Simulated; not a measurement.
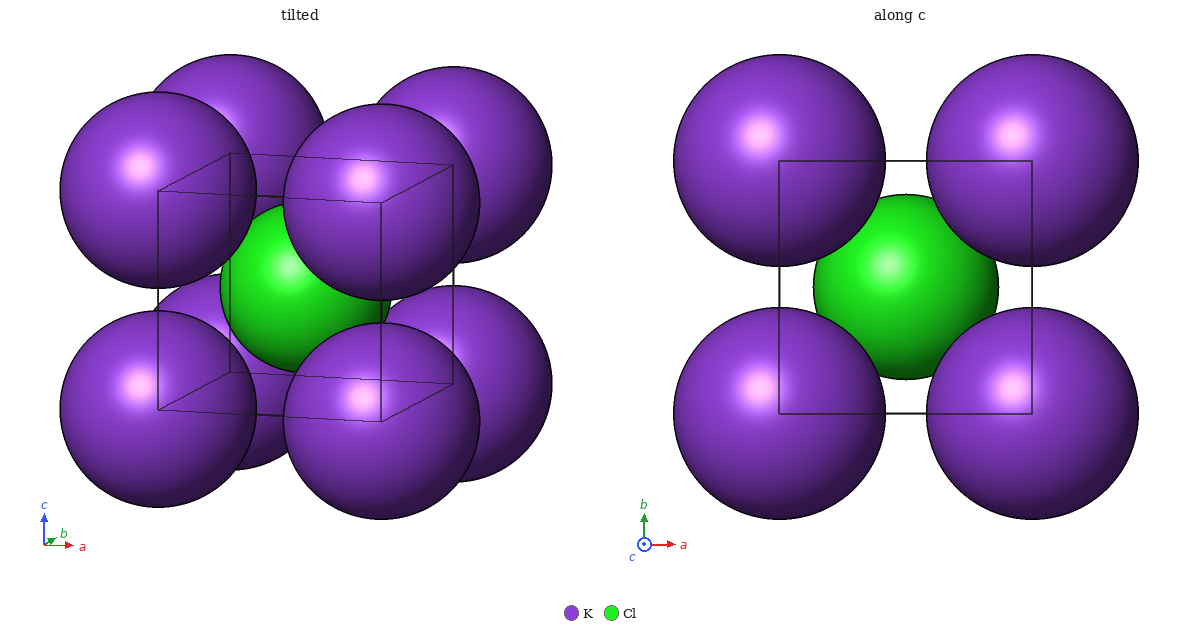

Crystal structure, space-filling style, seen slightly off an axis and along the c axis. The edges of the conventional unit cell are marked.

KCl, space group P4/mmm (No. 123), a = 3.986 Å, b = 3.986 Å, c = 3.771 Å, α = 90.00°, β = 90.00°, γ = 90.00°. Source of the structure: a structure type filled with these elements by a generator (whether the compound takes this form wasn't checked). The cell was then strained or its atoms displaced on purpose. It went into a calculation with the program.

This one geometry was computed with an electronic-structure code (DFT, plane waves, PAW) at three levels of theory: r2SCAN, HSE06 and PBE. It was relaxed with r2SCAN and then strained.

How does the band gap change with the level of theory?

Answer. PBE: a gap of 4.38 eV, indirect; r2SCAN: a gap of 5.11 eV, indirect; HSE06: a gap of 5.67 eV, indirect.

Collect the results in a table.

Answer.
| level | cutoff (eV) | k-mesh of the run's cell | gap (eV) | pressure (GPa) |
| --- | --- | --- | --- | --- |
| r2SCAN | 500 | 8×8×8 | 5.11 | -1.9 |
| HSE06 | 420 | 6×6×6 | 5.67 | -1.3 |
| PBE | 420 | 8×8×8 | 4.38 | -1.0 |

Gaps are taken on the k-mesh or band path of each run.

Wall-clock times with 2 atoms in the input: PBE single point, 2.4 s; r2SCAN single point, 5 s; HSE06 single point, 53 s. They ran on 4 threads of Arm Neoverse N1. This isn't a like-for-like benchmark. The hosts were shared with other jobs. The program was a development build.
